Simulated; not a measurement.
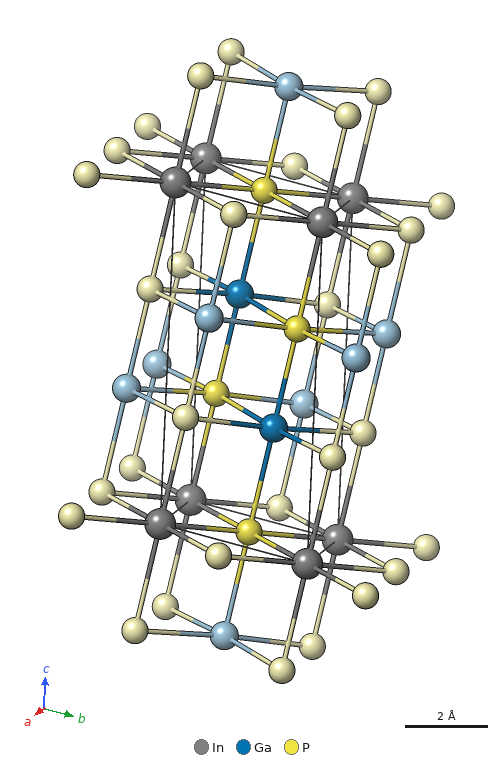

Shown here is a ball-and-stick view of the crystal, taken slightly off an axis. One cell (the run's own, in a reduced setting) is outlined, and atoms on its boundary appear in each equivalent place. Atoms outside the box are added where they are bonded to one inside, in fainter colours.

```xyz
6
Lattice="0.0000 -3.7583 0.0000 3.7583 0.0000 0.0000 -1.8792 1.8792 7.9212" Properties=species:S:1:pos:R:3 pbc="T T T"
In    0.0000    0.0000    0.0000
Ga    1.8792   -1.8792    2.6554
Ga    0.0000    0.0000    5.2658
P     0.0000    0.0000    2.7277
P     1.8792   -1.8792    5.1935
P     1.8792   -1.8792    0.0000
```

Setup: DFT PBE, scalar-relativistic, plane waves, PAW; wavefunction cutoff 420 eV, k-points about 0.17 Å⁻¹ apart, Gaussian smearing of 0.1 eV, no spin polarisation.

Question: Give the Bader charge of each element.

Answer: In +0.90 e; Ga +0.75 e; P -0.84 to -0.78 e.

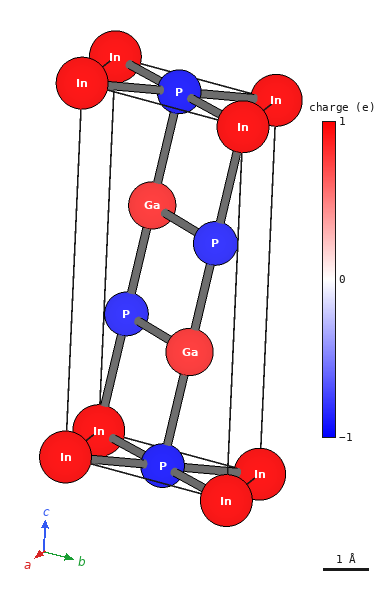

The atoms coloured by those charges.

It goes back to a structure type filled with these elements by a generator (whether the compound takes this form wasn't checked). Earlier steps of the study, as a rule a relaxation of our own, may have changed the cell and positions, so they can lie some per cent off the listed ones. A calculation with the program used it as input.

Cost: the PBE single point behind this (6 atoms in its input) took 7.8 min of wall time on one thread of Intel Xeon at 2.5 GHz (Skylake/Cascade Lake), with a peak memory of 1.4 GiB. Launch command: `dft run input.yaml --threads 1 --pin off --max-ram 2560MiB --backend cpu --events-out ev --progress --plain --runs-dir out`. The host was shared, so the time is rough. The program was a development build.
